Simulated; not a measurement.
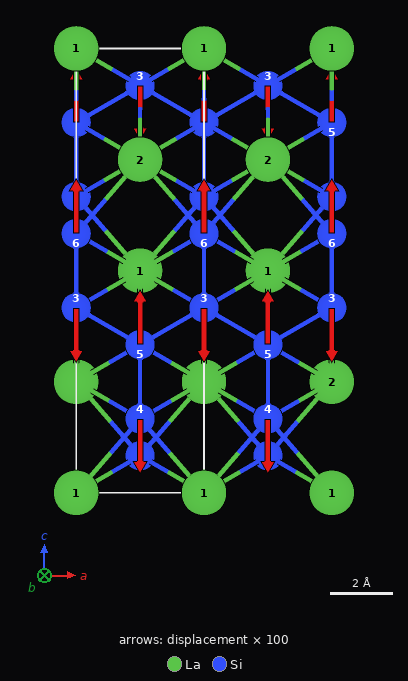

A relaxation of solid LaSi$_{2}$ (a generated structure, set up in I4_1/amd). The starting structure is drawn; red arrows show the displacements (the part carried along by the change of the cell is left out), 100 times their true length.

The picture is a ball-and-stick view of the conventional cell (2 times the calculation's cell), repeated 2 × 1 × 1 with one cell outlined, seen along the b axis. Lengths and directions refer to the drawn axes.

Method: DFT PBE, scalar-relativistic, plane waves, PAW. Settings: plane-wave cutoff 420 eV; k-point mesh 12 × 12 × 12; occupations gaussian; smearing width 0.1 eV; no spin polarisation; cell and atoms relaxed; force threshold 0.005 eV/Å; at most 80 steps.

> Atoms of which element are displaced furthest, and by how much?

Silicon: up to 0.018 Å, against 0.000 Å for lanthanum.

> What did the optimiser do to the structure, and how much energy did it gain?

The largest moves relative to the cell, 0.018 Å, are those of Si3, Si4, Si5 and Si6. Si5 goes along +c. La stays in place. The drawn cell changes as follows: a = b 4.169 → 4.331 Å (+3.9 %), c 14.497 → 13.911 Å (−4.0 %); the volume changes by +3.6 %. Some distances before and after: La1–Si3 3.187 → 3.282 Å, Si3–Si6 2.421 → 2.359 Å, La1–Si4 3.189 → 3.158 Å, Si3–Si5 2.407 → 2.437 Å. The space group stays I4_1/amd (No. 141). Over 5 accepted moves (6 points after the start) the energy falls by 15.7 meV per atom. The largest force component goes from 0.028 to 0.0013 eV/Å. The pressure goes from 2.55 to 0.01 GPa. At 1 point the geometry stayed and the basis and grid were re-selected for the new cell (energy shift of 0.2 meV per atom at most each time). Cost: 49 s on 4 threads of Intel(R) Xeon(R) Platinum 8488C (Sapphire Rapids) (shared host), peak memory 0.84 GiB.
